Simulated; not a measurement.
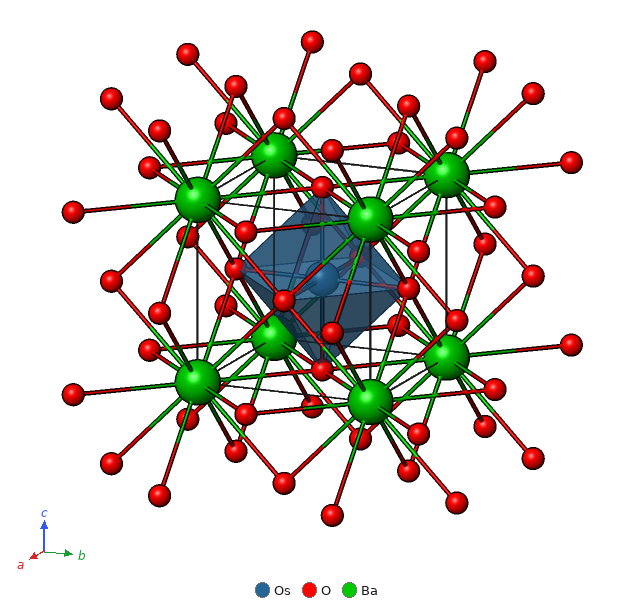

The figure gives a polyhedral picture of the atoms, viewed slightly off an axis. The conventional unit cell is outlined; an atom on or near a face, edge or corner is repeated at each equivalent position. A few atoms beyond the faces are included. Cell: a = 4.11 Å, b = 4.11 Å, c = 4.11 Å, α = 90.00°, β = 90.00°, γ = 90.00°.

What is drawn is a generated cell, made by putting these elements into a known structure type (the compound may or may not exist in this form); it hasn't been relaxed. The program was used for an electronic-structure calculation on it.

Explain the picture.

Answer. The structure is one of BaOsO3. Its lattice is primitive cubic, its space group Pm-3m (No. 221). It adopts the structure known as cubic perovskite. It has 5 atoms to the cell (1 Ba, 1 Os, 3 O). The polyhedra are OsO6 octahedra; they share corners. Around each Os lie six O in an octahedral arrangement at about 2.1 Å. About every O there are four Ba and two Os in a distorted octahedral arrangement (about 2.9 Å to Ba, 2.1 Å to Os). About every Ba there are twelve O in a cuboctahedral arrangement at about 2.9 Å.

All computed values are from DFT, PAW plane waves, r2SCAN, spin-orbit. Settings: a plane-wave cutoff of 500 eV, k-points on an 8×8×8 grid, Fermi-Dirac smearing of 0.1 eV, no moments seeded, so the run stays non-magnetic, spinor wavefunctions.

Is the electronic structure metallic or gapped?

Answer. A metal: bands cross the Fermi level.

What net charge does each kind of atom have (Bader)?

Answer. Ba +1.61 e; Os +1.93 e; O -1.18 e.

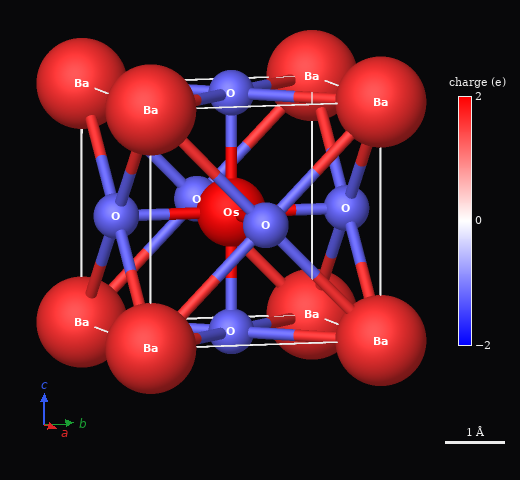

The atoms coloured by those charges. The run's cell of 5 atoms is drawn.

Do the forces and the stress vanish for this geometry?

Answer. No. All forces vanish to within 0.01 eV/Å. The pressure is -10.6 GPa, so the cell would contract.

The run behind this (5 atoms in its input) took 91 s of wall time on 2 threads (processor not recorded). The program was a development build.
